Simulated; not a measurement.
**Te2Pt (slab): density, localisation and related maps**

```cif
data_structure
_symmetry_space_group_name_H-M 'P 1'
_symmetry_Int_Tables_number 1
_cell_length_a 4.1320
_cell_length_b 4.1320
_cell_length_c 32.0000
_cell_angle_alpha 90.000
_cell_angle_beta 90.000
_cell_angle_gamma 120.000
_cell_volume 473.15
loop_
_atom_site_label
_atom_site_type_symbol
_atom_site_fract_x
_atom_site_fract_y
_atom_site_fract_z
_atom_site_occupancy
Pt1 Pt 0.00000 0.00000 0.50000 1
Te1 Te 0.33333 0.66667 0.54630 1
Te2 Te 0.66667 0.33333 0.45370 1
```

Not relaxed (largest force 1.3 eV/Å).

The calculation used an electronic-structure code, DFT PBE+D3(BJ), scalar-relativistic, plane waves, PAW.

Core electrons are frozen (PAW), and the valence fields are smoothed inside the atomic spheres.

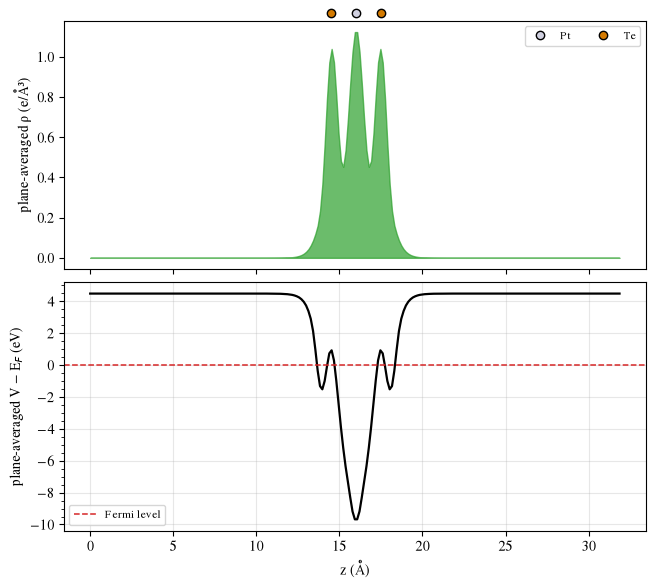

Figure 1. Plane average of the electrostatic potential energy of an electron and of the valence electron density across the slab. Circles mark the heights of the atoms.

Question: How far above the Fermi level of the calculation is the vacuum level?

Answer: 4.5 eV. The slab has a gap, so where the Fermi level lies in it, or at its edge, is a convention, and this isn't a work function in the metallic sense.

Question: How thick is the slab, and how wide the vacuum?

Answer: The outermost nuclei are 3.0 Å apart, in 3 atomic planes; the rest of the cell's height, 29.0 Å, is vacuum.

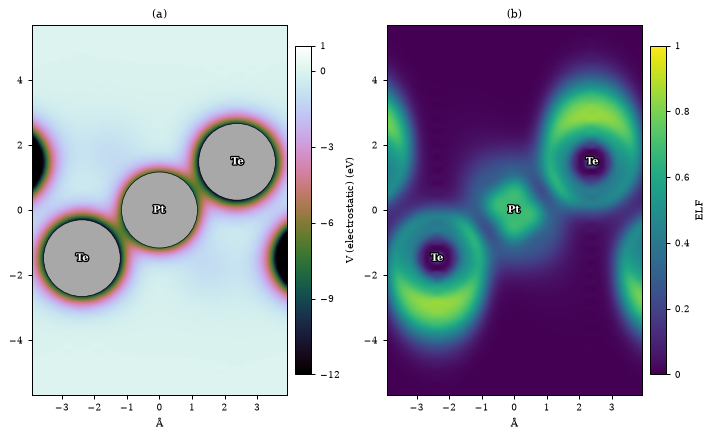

Figure 2. (a) electrostatic potential (local pseudopotential plus Hartree) felt by an electron; (b) ELF on the (110) plane of the calculation cell, a cut from vacuum to vacuum. Grey discs cover the atomic cores in the potential map.

Question: What do the fields say about this system?

Answer: The plane passes through Pt and Te nuclei.
Te–Pt (2.81 Å): the ELF is about 0.55 at the midpoint.
The features right at Pt lie inside the PAW spheres, where the map follows smoothed inner orbitals and isn't to be read closely.
Outside the cores the potential energy rises away from the atoms and is highest in the vacuum; its zero is arbitrary.

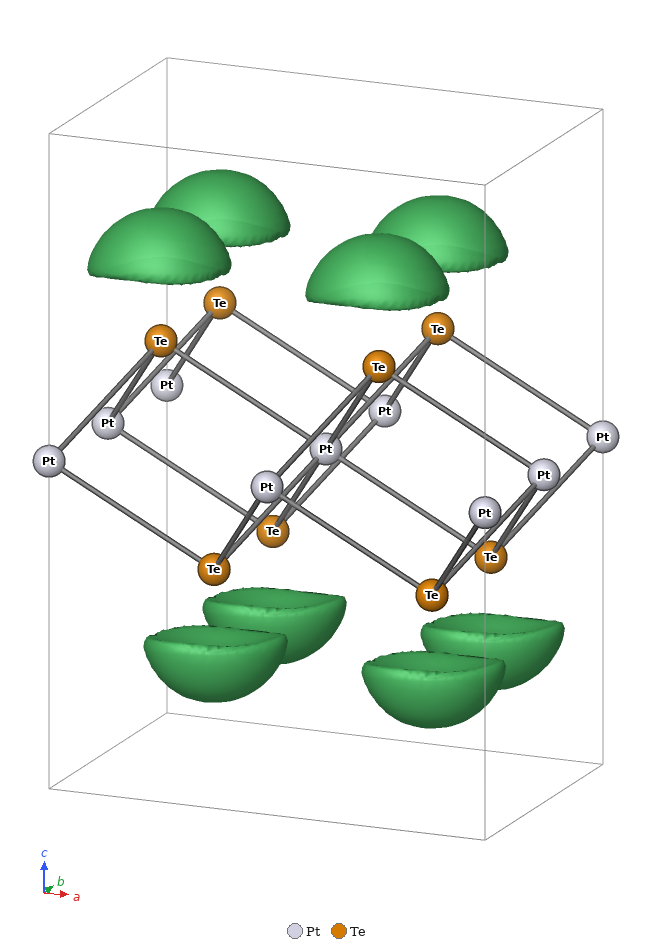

Figure 3. Isosurface of the ELF at 0.75 (green), seen slightly off an axis. Core shells and regions of very low density are left out. Sticks mark near contacts.

Question: Where are the electrons localised?

Answer: The surface consists of two lobes on Te, pointing away from the bonds (lone pairs), counted in one cell of 3 atoms. Counts are for one cell; the picture repeats the cell along the surface.

Run time: the PBE+D3(BJ) single point behind this (3 atoms in its input) needed 12 s of wall time on one thread of Arm Neoverse V2, with a peak memory of 0.61 GiB. The command was `dft run input.yaml --threads 1 --pin off --max-ram 3072MiB --backend cpu --events-out ev --progress --plain --runs-dir out`. The host was shared, so the time is rough. The program was a development build.
